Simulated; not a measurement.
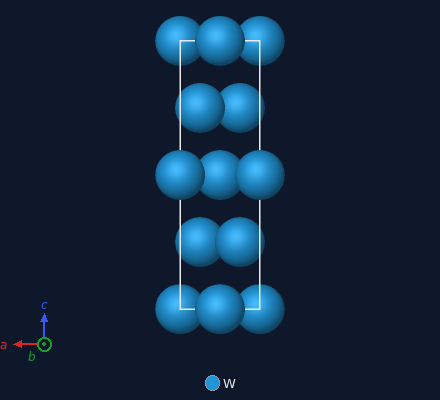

W (Fddd, No. 70): the end point of a relaxation with DFT, r2SCAN, plane waves (500 eV) with PAW, scalar-relativistic; the starting structure was generated, so it need not be a known form of this composition.

```
CELL_PARAMETERS angstrom
2.67776 0.00000 0.00000
0.00000 5.38682 0.00000
0.00000 0.00000 9.00658
ATOMIC_POSITIONS crystal
W 0.25000 0.25000 0.75000
W 0.50000 0.00000 0.00000
W 0.25000 0.75000 0.25000
W 0.50000 0.50000 0.50000
W 0.75000 0.25000 0.25000
W 0.00000 0.00000 0.50000
W 0.75000 0.75000 0.75000
W 0.00000 0.50000 0.00000
```

**What will a Z-contrast image along [010] show? Simulated incoherent Z contrast: every atom adds Z^1.8 spread by a probe of 0.86 Å full width; channelling and multiple scattering are left out. The display is stretched by a gamma of 0.65; percentages refer to the linear signal. Shot noise was added.**

The columns repeat on a centred rectangular net of 1.34 × 4.50 Å (plane group c2mm). All columns are alike (W). The shortest distance between visible columns is 1.34 Å in projection. Along the beam the structure repeats every 5.39 Å (by the cell; the image doesn't show it).

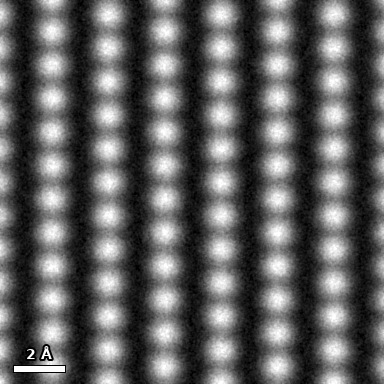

The simulated image.

Cost: the r2SCAN relaxation behind this (2 atoms in its input) needed 8.8 min on one thread of Intel Xeon Platinum 8259CL (Skylake/Cascade Lake). Command: `dft run input.yaml --threads 1 --pin off --max-ram 3584MiB --backend cpu --events-out ev --progress --plain --runs-dir out`. The host was shared, so the time is rough. The program was a development build.
